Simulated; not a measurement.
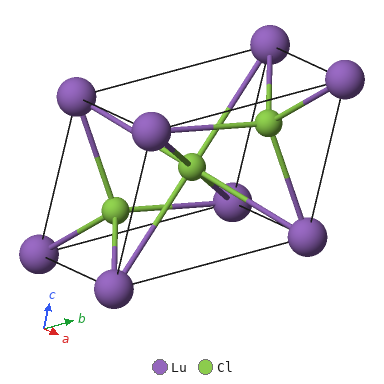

System: LuCl₃, space group Fm-3m (No. 225) (cell built by us, not taken from a database). The picture shows the cell.

Input file:
```
crystal:
  lattice:
    - [0.0, 3.365325881, 3.365325881]
    - [3.365325881, 0.0, 3.365325881]
    - [3.365325881, 3.365325881, 0.0]
  atoms:
    - { symbol: Lu, position: [0.0, 0.0, 0.0] }
    - { symbol: Cl, position: [0.5, 0.5, 0.5] }
    - { symbol: Cl, position: [0.25, 0.25, 0.25] }
    - { symbol: Cl, position: [0.75, 0.75, 0.75] }
basis:
  ecutwfc: 420
  ecutrho_ratio: 4
kpoints:
  mp_grid: { grid: [8, 8, 8] }
hamiltonian:
  xc: pbesol
scf:
  occupations: { method: gaussian, width: 0.05 }
output:
  forces: true
  stress: true
  eigenvalues: true
elastic:
  mode: relaxed_ion
  stencil: two_point
```

How it was computed, with an electronic-structure code: plane-wave density functional theory, PAW datasets, Gaussian smearing 0.05 eV: elastic constants from the stress of strained cells with relaxed atoms, Voigt order in the Cartesian frame of the cell vectors, engineering shear strains. Level: PBEsol, no spin polarisation.

PAW set soft_2; wave cutoff 420 eV; k mesh 8×8×8.

What does the calculation give for the stiffness matrix in Voigt order?

Its least eigenvalue is negative (−7.3 GPa), so the crystal is mechanically unstable: C11 is less than C12.

Stiffness matrix C (GPa), Voigt order:
|  | xx | yy | zz | yz | xz | xy |
| --- | --- | --- | --- | --- | --- | --- |
| xx | 71.2 | 78.5 | 78.5 | 0.0 | 0.0 | 0.0 |
| yy | 78.5 | 71.2 | 78.5 | 0.0 | 0.0 | 0.0 |
| zz | 78.5 | 78.5 | 71.2 | 0.0 | 0.0 | 0.0 |
| yz | 0.0 | 0.0 | 0.0 | 28.5 | 0.0 | 0.0 |
| xz | 0.0 | 0.0 | 0.0 | 0.0 | 28.5 | 0.0 |
| xy | 0.0 | 0.0 | 0.0 | 0.0 | 0.0 | 28.5 |

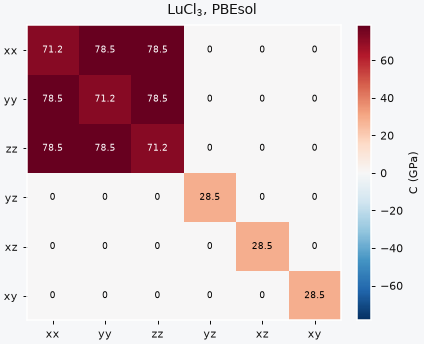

The PBEsol elastic-constant run behind this (4 atoms in its input) took 61 s of wall time on 4 threads (processor not recorded). The program was a development build.
